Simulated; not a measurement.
Run report: Ni, geometry relaxation (part 2 of 2)

Continued. System: Ni (P6₃/mmc, 2 atoms in the cell). Method: DFT PBE, scalar-relativistic, plane waves, PAW, spin-polarised; cutoff 600 eV, 10×10×6 k-mesh, Gaussian smearing of 0.05 eV, collinear spins. The structure was made by a generator; it need not be a known phase.

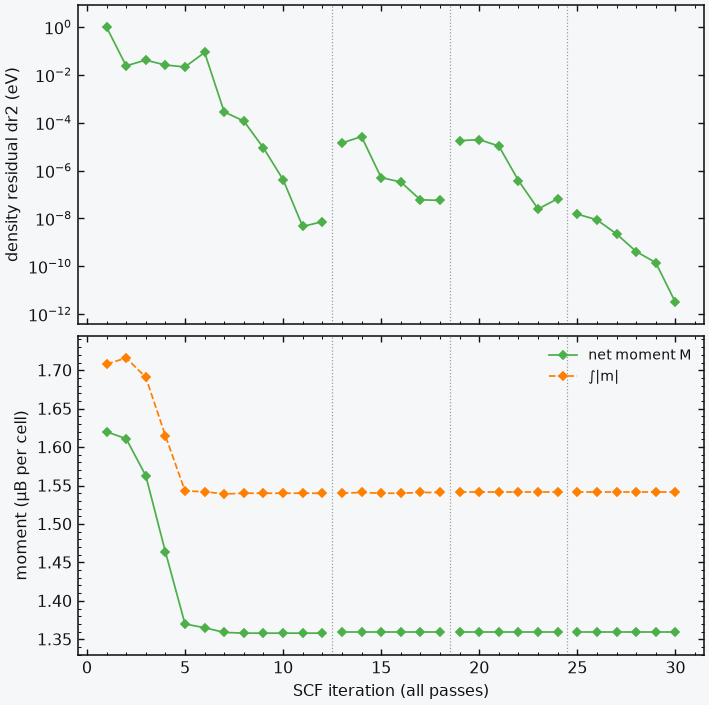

Figure 1. Convergence of the self-consistent field: density residual dr2 and magnetic moment against the SCF iteration. The dotted lines part the SCF passes of the relaxation: geometry steps, rejected trials and re-solves on a re-selected basis. The passes take 12, 6, 6 and 6 iterations. The net moment goes from 1.6 to 1.4 μB per cell.

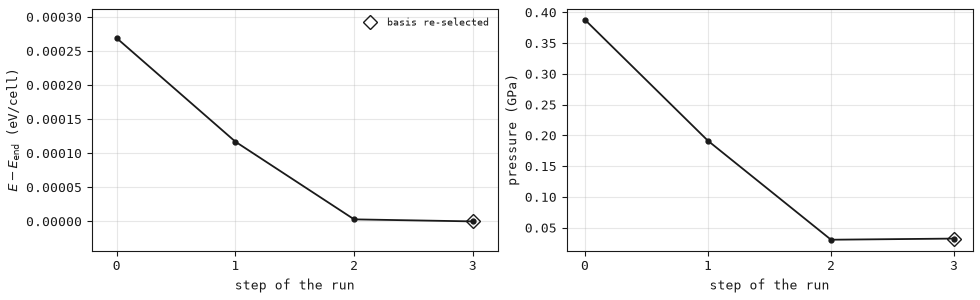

Figure 2. Progress of the relaxation, step by step (the first geometry is step 0 here and step 1 in the log). The energy falls by 0.3 meV per cell of the calculation in 2 geometry steps. All forces vanish by symmetry, so only the cell relaxes. Pressure: 0.39 GPa at the start and 0.03 GPa at the end. No atom moves by more than 0.005 Å relative to the cell. Cell: a = b 2.489 → 2.486 Å (−0.1 %), c 4.065 → 4.081 Å (+0.4 %). Volume +0.2 %. The space group stays P6_3/mmc (No. 194). A last SCF at the same geometry on a re-selected plane-wave basis shifts the energy by next to nothing (0.0 meV per cell of the calculation). (Atoms are counted from 1 in the order of the input.)

```
basis re-selected at this cell: Δ(F+E_penalty+E_count) = -2.828e-6 eV, ΔP = +0.002 GPa vs the last step (what re-selecting the basis moved, of the pressure what is left beyond the Pulay correction that the steps carried, after the strain that the cell walked since its last selection, with what the two solves' SCF thresholds leave and, on support functions, any second-order correction that the steps lacked; it is no measure of the basis error at this ecutwfc). This SCF's stress stands 3.74e-2 GPa from its target on what of the cell is left free (relax.cell.stress_tol is 3.00e-1 GPa) and its largest allowed force component is 9.25e-18 eV/Å (relax.f_tol is 3.00e-2 eV/Å): within both
SCF converged after 6 iterations
Magnetization: 1.3589 μB (18.6794 up, 17.3206 down)
Absolute magnetization: 1.5426 μB (∫|ρ↑−ρ↓|, with the PAW one-centre terms)
Spin contamination: 0.0137 ħ² per cell (⟨S²⟩ above its minimum at these occupations)
Per-site moments (μB) at R_I (Å): [(0.718781579996941, 1.0256129320611245), (0.718781579996941, 1.0256129320611245)]
Free energy (F): -11679.402777 eV
Harris-Foulkes:  -11679.402777 eV  (|F-HF|=1.27e-11)
Internal energy: -11679.397622 eV  (E = F + TS)
E sigma→0 (E₀):  -11679.400199 eV
Entropy (-TS):   -0.005155 eV (-2.578 meV/atom)
Fermi energy:    18.133071 eV
--- Per-component energies (eV) ---
  E_band       = -571.401766
  E_kinetic    = 563.982218
  E_local      = -6889.061784  (includes V_loc(G=0)·N_el)
  E_nonlocal   = 1272.468566
  E_hartree    = 2875.960083
  E_xc         = -169.484445
  E_vxc        = -218.543451  (∫ρ·V_xc dr)
  E_paw        = -3260.314550  (= ΣΔE_a)
  E_vpaw       = -1052.167490  (= ΣTr[D̂ρ^β])
  E_aug_tail   = 0.000150  (compensation charges beyond the density's cutoff)
  E_ewald      = -6072.947860
  E_smearing   = -0.005155  (= −TS)
  E_closure    = -0.000000  (closes the sum)
  Σ components = -11679.402777   (vs F -11679.402777, Δ=0.00e0)
--- Forces (eV/Å), atoms counted from 1 ---
  atom   1  Ni     0.00000000    -0.00000000     0.00000000
  atom   2  Ni     0.00000000     0.00000000    -0.00000000
  max |Σ_I F_I| component: 0.00e0 eV/Å
--- Stress (GPa, compression-positive) ---
        0.037423       0.000000      -0.000000
        0.000000       0.037423      -0.000000
       -0.000000      -0.000000       0.022685
  P = ⅓ Tr σ = 0.0325 GPa (0.325 kbar)
--- Band table (eV; the first three rows and the last of 112) ---
  k-point 0 ↑: bands = ["-85.5990", "-85.5668", "-46.0523", "-45.8939", "-45.8939", "-45.8638", "-45.8638", "-45.8407", "8.9897", "13.1940", "15.6087", "15.7181", "15.7181", "15.9834", "15.9834", "16.4143", "16.4143", "17.3534", "17.3534", "17.6514", "23.5759", "40.4925", "42.3576"]
  k-point 1 ↑: bands = ["-85.5969", "-85.5690", "-46.0383", "-45.8919", "-45.8919", "-45.8658", "-45.8658", "-45.8550", "9.2579", "13.0586", "15.5480", "15.6743", "15.6743", "15.9258", "15.9258", "16.5410", "16.5410", "16.7339", "17.3333", "17.3333", "25.1271", "40.2523", "40.9186"]
  k-point 2 ↑: bands = ["-85.5910", "-85.5749", "-45.9998", "-45.8940", "-45.8864", "-45.8864", "-45.8713", "-45.8713", "10.0344", "12.4114", "15.4043", "15.6170", "15.6358", "15.6358", "15.7967", "15.7967", "16.8048", "16.8048", "17.2473", "17.2473", "28.3595", "36.4014", "40.7558"]
  k-point 55 ↓: bands = ["-84.6584", "-84.6584", "-45.1594", "-45.1594", "-45.1064", "-45.1064", "-45.0189", "-45.0189", "14.8442", "14.8442", "15.4206", "15.4206", "15.8744", "15.8744", "17.0914", "17.0914", "18.2222", "18.2222", "22.7573", "22.7573", "26.1185", "26.1185", "27.6730"]
--- Relaxed structure (3 steps of the walk, 3 accepted, 1 SCFs on fresh bases) ---
  F+E_penalty+E_count = -11679.40277702 eV   max|allowed force component| = 9.252e-18 eV/Å   (the final SCF, on the basis selected at the relaxed cell)
  cell:  # Å, volume = 21.8468 Å³
    - [2.4863343807542413, 0.0, 0.0]
    - [-1.2431671903771206, 2.1532287360358238, 0.0]
    - [0.0, 0.0, 4.080727418937212]
  atoms:
    - { symbol: Ni, position: [0.3333333333333333, 0.6666666666666666, 0.7499999999999998] }
    - { symbol: Ni, position: [0.6666666666666666, 0.3333333333333333, 0.24999999999999997] }
--- Löwdin populations: 2 sites ---
  site symbol       q [e]    m [muB]
     0     Ni     17.7831     0.7118
     1     Ni     17.7831     0.7118
  spilling = 0.012049 (of n_electrons = 36.000000)
```

**File populations.tsv**
```
# site	symbol	l	j	q_up	q_dn
# orbitals = lowdin
# n_electrons = 36.000000
# spilling = 0.012049
0	Ni	0_3S	-	0.998036	0.998114
0	Ni	0_4S	-	0.476620	0.484032
0	Ni	1_3P	-	2.999134	2.999067
0	Ni	2_3D	-	4.773673	4.054452
1	Ni	0_3S	-	0.998036	0.998114
1	Ni	0_4S	-	0.476620	0.484032
1	Ni	1_3P	-	2.999134	2.999067
1	Ni	2_3D	-	4.773673	4.054452
```

**Trajectory as extended XYZ (Å, eV, eV/Å), 4 frames, from step=1 to step=4**
```
2
Lattice="2.4888 0.0000 0.0000 -1.2444 2.1554 0.0000 0.0000 0.0000 4.0651" Properties=species:S:1:pos:R:3:forces:R:3 step=1 energy=-11679.40251 pressure_GPa=0.39
Ni    0.0000    1.4369    3.0488    0.0000   0.0000   0.0000
Ni    1.2444    0.7185    1.0163    0.0000   0.0000   0.0000
2
Lattice="2.4884 0.0000 0.0000 -1.2442 2.1550 0.0000 0.0000 0.0000 4.0705" Properties=species:S:1:pos:R:3:forces:R:3 step=2 energy=-11679.40266 pressure_GPa=0.19
Ni    0.0000    1.4367    3.0529    0.0000   0.0000   0.0000
Ni    1.2442    0.7183    1.0176    0.0000   0.0000   0.0000
2
Lattice="2.4863 0.0000 0.0000 -1.2432 2.1532 0.0000 0.0000 0.0000 4.0807" Properties=species:S:1:pos:R:3:forces:R:3 step=3 energy=-11679.40277 pressure_GPa=0.03
Ni    0.0000    1.4355    3.0605    0.0000   0.0000   0.0000
Ni    1.2432    0.7177    1.0202    0.0000   0.0000   0.0000
2
Lattice="2.4863 0.0000 0.0000 -1.2432 2.1532 0.0000 0.0000 0.0000 4.0807" Properties=species:S:1:pos:R:3:forces:R:3 step=4 energy=-11679.40278 pressure_GPa=0.03
Ni    0.0000    1.4355    3.0605    0.0000   0.0000   0.0000
Ni    1.2432    0.7177    1.0202    0.0000   0.0000   0.0000
```

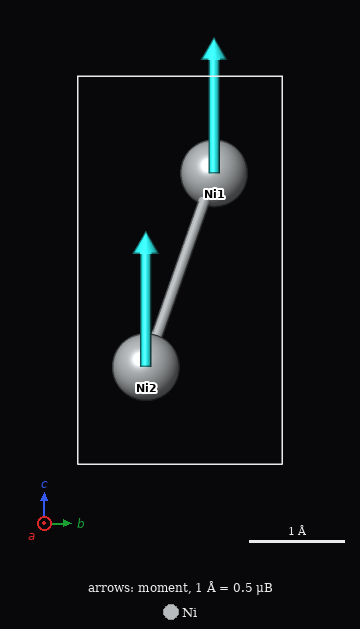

Figure 3. Magnetic moments of the sites as teal arrows (ball-and-stick view of the cell of the calculation, along the a axis; atoms are numbered from 1 in the order of the input); small moments hardly show. The run is collinear, so the axis drawn is arbitrary. Site moments: Ni1, Ni2 (0.72 μB). They are counted near the atoms and needn't add up to the moment of the cell.

The run was set up as follows.

**Input file**
```yaml
crystal:
  lattice:
    - [2.4888467156, 0.0, 0.0]
    - [-1.2444233578, 2.1554044818, 0.0]
    - [0.0, 0.0, 4.0651163022]
  atoms:
    - { symbol: Ni, position: [0.3333333333, 0.6666666667, 0.75], spin: 0.8 }
    - { symbol: Ni, position: [0.6666666667, 0.3333333333, 0.25], spin: 0.8 }
basis:
  ecutwfc: 600
  ecutrho_ratio: 5
kpoints:
  mp_grid: { grid: [10, 10, 6] }
hamiltonian:
  xc: pbe
scf:
  occupations: { method: gaussian, width: 0.05 }
output:
  forces: true
  stress: true
  eigenvalues: true
  populations: true
magnetization:
  spin_polarized: true
relax:
  f_tol: 0.03
  max_steps: 60
  cell: { stress_tol: 0.3 }
```

Command:
```bash
dft run input.yaml --threads 4 --pin off --max-ram 8192MiB --backend cpu --events-out ev --progress --plain --runs-dir out
```

**Key numbers**

| quantity | value |
| --- | --- |
| outcome | converged |
| space group (tolerance 0.01 Å) | P6₃/mmc (194) |
| electrons treated | 36 |
| free energy | −11679.4028 eV |
| Fermi energy | 18.133 eV |
| gap on the k-point mesh | none (metallic) |
| net moment of the cell | 1.36 μB |
| integrated absolute moment | 1.54 μB |
| pressure | 0.03 GPa |
| final volume | 21.85 Å³ |
| largest force (length of the vector) at the end | under 0.001 eV/Å |
| final cell | a = 2.486 Å, b = 2.486 Å, c = 4.081 Å, α = 90.00°, β = 90.00°, γ = 120.00° |
| hardware | 4 threads of an x86-64 CPU, shared host |
| wall time | 5.5 s (CPU time 18 s) |
| peak memory | 0.51 GiB |
